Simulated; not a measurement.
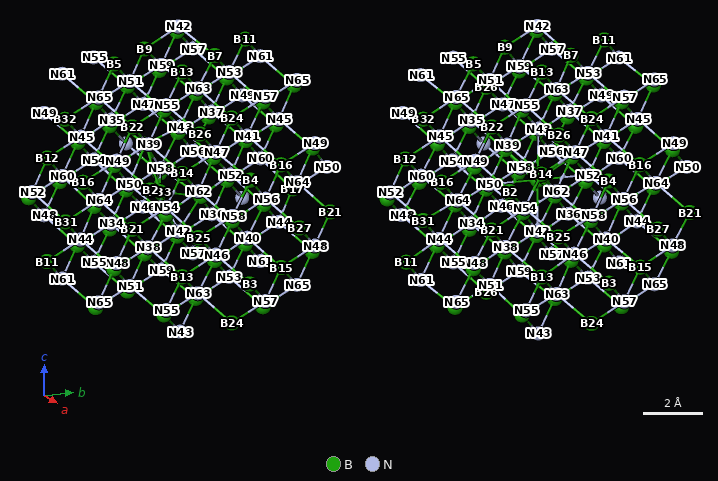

Two geometries of a defect cell of composition B33N32 (cell charge +2), drawn at one scale. One is the start of a relaxation, the other its converged end. Style: ball-and-stick. Shown: the atoms within 5.8 Å of the atom that moves most (axes of the cell of the calculation (origin shifted)), slightly off an axis.

The calculation used an electronic-structure code, DFT, PBEsol, PAW, plane waves. (plane-wave cutoff 420 eV; k-point mesh 1 × 1 × 1; mesh shifted by (0.25, 0.25, 0.25); collinear spin; atoms relaxed in a fixed cell; force threshold 0.03 eV/Å; at most 80 steps)

Which geometry has the lower energy?

Answer. The left one is the relaxed one. The energy falls by 5.920 eV per cell of the calculation in 7 geometry steps. The largest force component goes from 5 to 0.025 eV/Å. A B atom moves most: 0.86 Å along [−1 −1 −1]. By element the largest moves are B 0.86 Å, N 0.08 Å. The cell doesn't change. Some distances before and after: B–B 1.603 → 2.469 Å, B–N 1.804 → 2.485 Å, B–B 2.982 → 2.323 Å, B–N 1.843 → 2.485 Å. Near contacts open, among them: B–B (1.60 → 2.47 Å). Among the angles between lasting bonds that change: B–B–N 127.2° → 170.9°, B–B–N 127.6° → 170.9°, B–B–N 177.0° → 138.3°.

Limits of the set-up: the periodic images lie only 7.2 Å apart, so the values are limited by the cell's size; the cell is charged, on a uniform background, and energies carry no finite-size correction.

Time and hardware: the PBEsol relaxation behind this (65 atoms in its input) took 40 s of wall time on 7 threads of Arm Neoverse V2. Command: `dft run in.yaml --threads 7 --pin off --max-ram 13300MiB --runs-dir r --events-out ev --progress --plain`. The host was shared, and the program was a development build.
